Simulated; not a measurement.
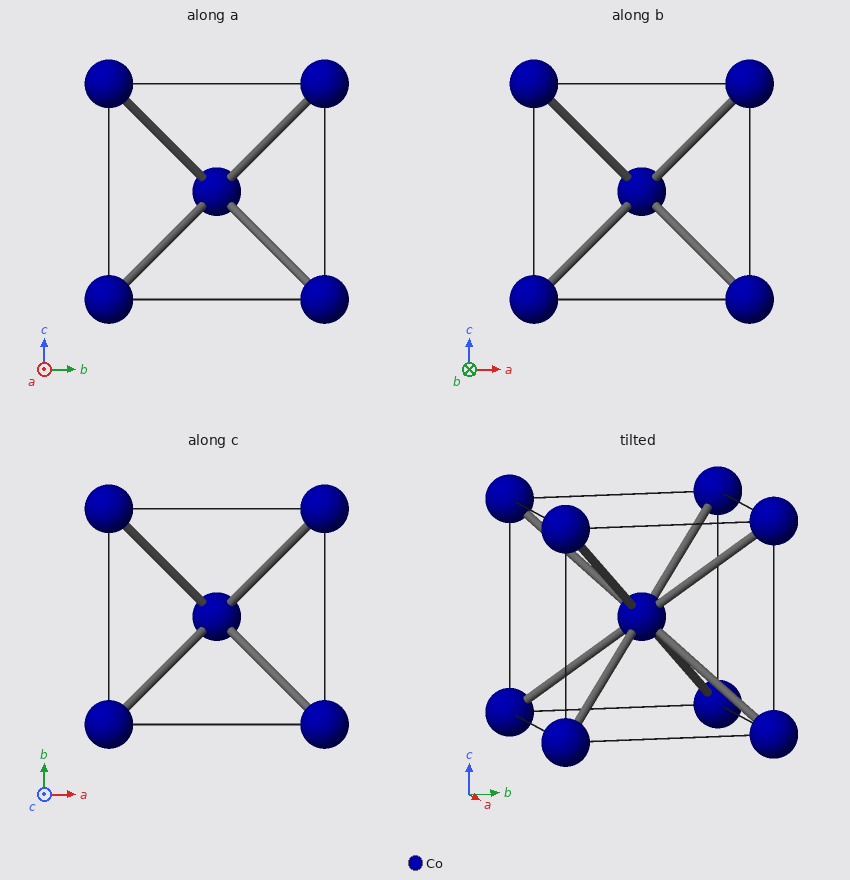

We look at a ball-and-stick model of the crystal along the a axis, along the b axis, along the c axis and slightly off an axis. One conventional unit cell is framed, with atoms on its boundary repeated.

Lattice parameters: a = 2.723 Å, b = 2.723 Å, c = 2.723 Å, α = 90.00°, β = 90.00°, γ = 90.00°. Put a along x and b in the xy plane.

**Reconstruct the structure as a POSCAR file.**

```
Co
1.0
     2.723    0.000    0.000
     0.000    2.723    0.000
     0.000    0.000    2.723
Co
2
Direct
  0.0000 0.0000 0.0000
  0.5000 0.5000 0.5000
```

The cell started as a structure type filled with this element by a generator (whether the element takes this form wasn't checked). The structure drawn was relaxed with the program, DFT PBEsol, scalar-relativistic, plane waves, PAW.

The PBEsol cell relaxation behind this took 65 s (wall time) on one thread (processor not recorded). The program was a development build.
